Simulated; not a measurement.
System: Se, space group Fd-3m (No. 227).

Starting cell:
```yaml
crystal:
  lattice:
    - [0.00000, 3.24647, 3.24647]
    - [3.24647, 0.00000, 3.24647]
    - [3.24647, 3.24647, 0.00000]
  atoms:
    - { symbol: Se, position: [0.12500, 0.12500, 0.12500] }
    - { symbol: Se, position: [0.87500, 0.87500, 0.87500] }
```

Computed with an electronic-structure code: plane-wave DFT, scalar-relativistic PAW made under PBE with cores redone for the functional, no dispersion; the given relaxed cell is scaled uniformly, energy at zero smearing counts from the unscaled cell, pressure at the given Fermi-Dirac smearing is positive in compression. Level: BLYP, no spin polarisation.

- wave cutoff: 420 eV
- smearing width: 0.1 eV
- k mesh: 10×10×10

V(given) is 34.22 Å³/atom.

What does the calculation give for the energy change per atom against V/V(given)? The V/V(given) takes the values 0.88, 0.92, 0.96, 1.00, 1.04, 1.08, 1.12.

A third-order Birch–Murnaghan fit gives V0 = 34.17 Å³/atom, B0 = 32.9 GPa and B′ = 4.2. The energy change per atom is 61.87 meV at V/V(given) 0.88 and 42.43 meV at 1.12; the lowest computed point is at V/V(given) 1.00 (0.00 meV).

```json
{"V/V(given)": "0.88", "energy change per atom (meV)": "61.87"}
{"V/V(given)": "0.92", "energy change per atom (meV)": "25.22"}
{"V/V(given)": "0.96", "energy change per atom (meV)": "5.67"}
{"V/V(given)": "1.00", "energy change per atom (meV)": "0.00"}
{"V/V(given)": "1.04", "energy change per atom (meV)": "5.60"}
{"V/V(given)": "1.08", "energy change per atom (meV)": "20.33"}
{"V/V(given)": "1.12", "energy change per atom (meV)": "42.43"}
```

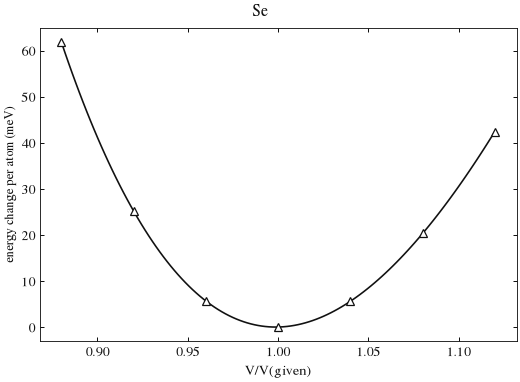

Cost: 7 timed runs behind this (BLYP equation of state; inputs of 2 atoms) needed 1.3 to 2.1 s of wall time each (median 1.5 s), on 2 threads of Arm Neoverse V2. Launch command: `dft run input.yaml --threads 2 --pin off --max-ram 5120MiB --backend cpu --events-out ev --progress --plain --runs-dir out`. The hosts were shared, and the program was a development build.
